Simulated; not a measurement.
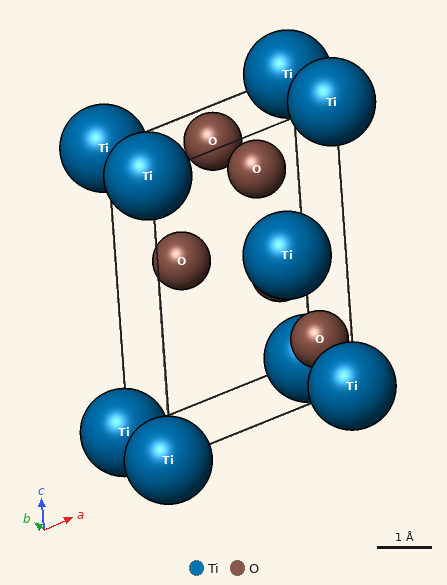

Drawn in the spheres-only manner and seen slightly off an axis. The outline marks the cell (the run's own, in a reduced setting).

```yaml
crystal:
  lattice:
    - [-3.71608, -0.00659, -0.03943]
    - [-0.00659, -3.89151, -0.05217]
    - [-1.81174, -1.88343, 4.71722]
  atoms:
    - { symbol: Ti, position: [0.98409, 0.01702, 0.99899] }
    - { symbol: Ti, position: [0.74261, 0.25059, 0.49918] }
    - { symbol: O, position: [0.82192, 0.81423, 0.36210] }
    - { symbol: O, position: [0.57400, 0.06823, 0.86436] }
    - { symbol: O, position: [0.92500, 0.44469, 0.13629] }
    - { symbol: O, position: [0.16432, 0.17032, 0.63853] }
```

Electronic-structure method: unnamed code, DFT, PAW plane waves, r2SCAN+U. Parameters: plane waves up to 500 eV, k-points about 0.36 Å⁻¹ apart, Fermi-Dirac smearing of 0.1 eV, U = 5.63 eV and J = 0.73 eV on Ti d, around-mean-field double counting, collinear spins. The pressure of the cell is 32 GPa.

Question: What does a Bader analysis give?

Answer: Ti +2.35 e; O -1.18 e.

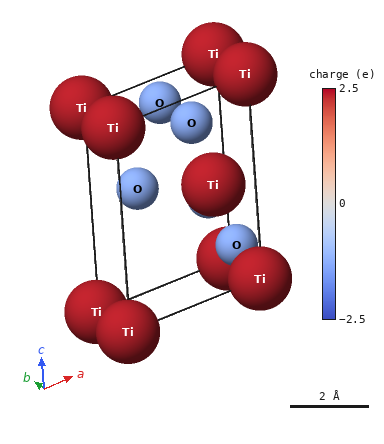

The atoms coloured by those charges.

Note that this is a known structure type with the cell strained and the atoms shaken on purpose, and that it hasn't been relaxed. A calculation with the program used it as input.

At this level of theory the cell isn't at rest (compressed, at 32 GPa and force components up to 8.5 eV/Å), so its distances can differ from those at equilibrium, the more so the softer the solid.

Time and hardware: the run behind this (6 atoms in its input) took 95 s on one thread (processor not recorded). The program was a development build.
